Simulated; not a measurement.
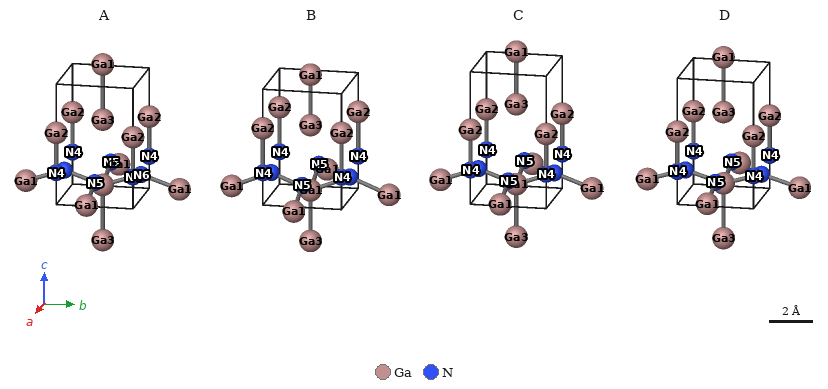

4 geometries from one relaxation of a crystal of GaN (a generated structure, set up in P4mm) (coarse preliminary run), in shuffled order. A ball-and-stick model of the cell of the calculation, seen slightly off an axis.

Computed with DFT PBE, scalar-relativistic, plane waves, PAW. Settings: plane-wave cutoff 420 eV; k-point mesh 4 × 4 × 4; occupations gaussian; smearing width 0.1 eV; no spin polarisation; cell and atoms relaxed; force threshold 0.04 eV/Å; at most 70 steps.

Question: Order the frames from highest to lowest energy.

Answer: B, A, D, C. They are steps 0, 2, 3, 11, at +149 meV per atom, +43.5 meV per atom, +17.0 meV per atom relative to the last. After 9 accepted moves (11 points after the start) the energy has fallen by 149 meV per atom. The largest force component goes from 2.3 to 0.025 eV/Å. Pressure: −6.46 GPa at the start and 0.06 GPa at the end. The SCF was repeated twice at an unchanged geometry on a basis and grid sized afresh for the cell, which shifted the energy by 7.4 meV per atom at most. The largest move relative to the cell is that of Ga2, 0.65 Å along −c. Largest moves by element: Ga 0.65 Å, N 0.13 Å. The volume changes by +6.0 %, with a = b 3.813 → 3.670 Å (−3.8 %), c 5.698 → 6.517 Å (+14.4 %). Near-neighbour distances that change, for instance: Ga2–N4 2.188 → 1.984 Å, Ga1–N5 2.056 → 1.949 Å, Ga1–Ga3 2.484 → 2.584 Å. Bond angles that change, for instance: N5–Ga1–N5 136.1° → 140.6°, Ga1–N5–Ga1 136.1° → 140.6°, Ga3–Ga1–N5 112.0° → 109.7°. The space group stays P4mm (No. 99).

Limits of the set-up: the k-point mesh is coarse for a cell with partly filled bands.

Time and hardware: the PBE cell relaxation behind this (6 atoms in its input) took 1.9 min (wall time) on one thread of Arm Neoverse N1, with a peak memory of 0.38 GiB. Command: `dft run input.yaml --threads 1 --pin off --max-ram 2560MiB --backend cpu --events-out ev --progress --plain --runs-dir out`. The host was shared, and the program was a development build.
